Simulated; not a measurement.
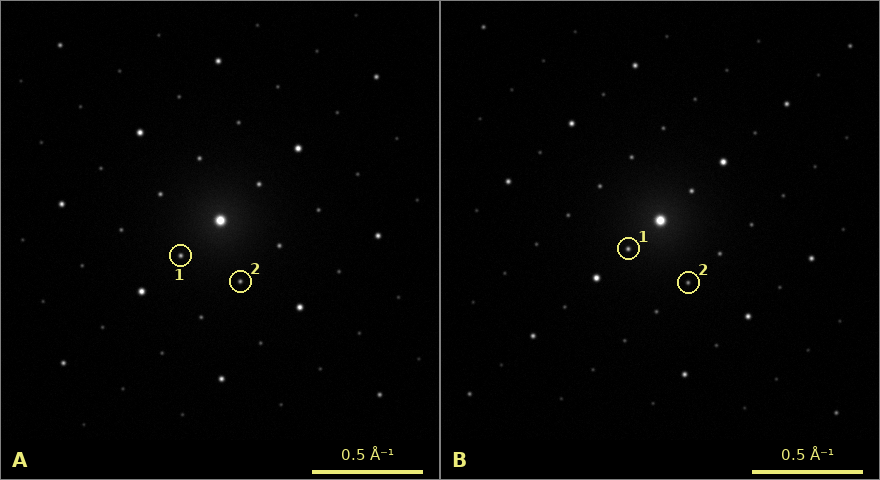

Kinematic electron diffraction patterns (120 kV, B = 0.5 Å², same scale) along [101] of the run's own cell, for the start and the end of one relaxation of Ti3O with DFT PBE, scalar-relativistic, plane waves, PAW. k mesh 18×18×18. The start is a generated model structure, and the relaxation ends in the nearest stationary point of its symmetry, not necessarily the ground state. Spot 1 is -1 -1 1 and spot 2 is 0 -1 0 in both.

Start structure:

```
CELL_PARAMETERS angstrom
-1.84452 1.84452 4.12022
1.84452 -1.84452 4.12022
1.84452 1.84452 -4.12022
ATOMIC_POSITIONS crystal
Ti 0.50000 0.50000 0.00000
Ti 0.25000 0.75000 0.50000
Ti 0.75000 0.25000 0.50000
O 0.00000 0.00000 0.00000
```

> Which pattern belongs to the start structure, and which to the relaxed one?

A is the start: its cell gives d(1) = 4.120 Å, d(2) = 3.367 Å and an angle of 65.9°. B is the relaxed structure, with d(1) = 5.082 Å (+23.4 %), d(2) = 3.175 Å (-5.7 %) and 71.8°.

> Name reflections whose intensity changes strongly on relaxation.

1 -1 -1 goes from 79 to 41 % of the strongest spot.

> What did the relaxation do to the structure and the energy?

The volume changed by +1.2 % to 14.19 Å³ an atom; the fractional coordinates hardly changed; the space group stayed I4/mmm (No. 139); the free energy fell by 55 meV an atom. Relaxed cell: a = 5.605 Å, b = 5.605 Å, c = 5.605 Å, α = 145.31°, β = 145.31°, γ = 49.88°.

The PBE cell relaxation behind this (4 atoms in its input) took 21 min (wall time) on one thread of Arm Neoverse N1, with a peak memory of 0.83 GiB. Command: `dft run input.yaml --threads 1 --pin off --max-ram 2560MiB --backend cpu --events-out ev --progress --plain --runs-dir out`. The host was shared, and the program was a development build.
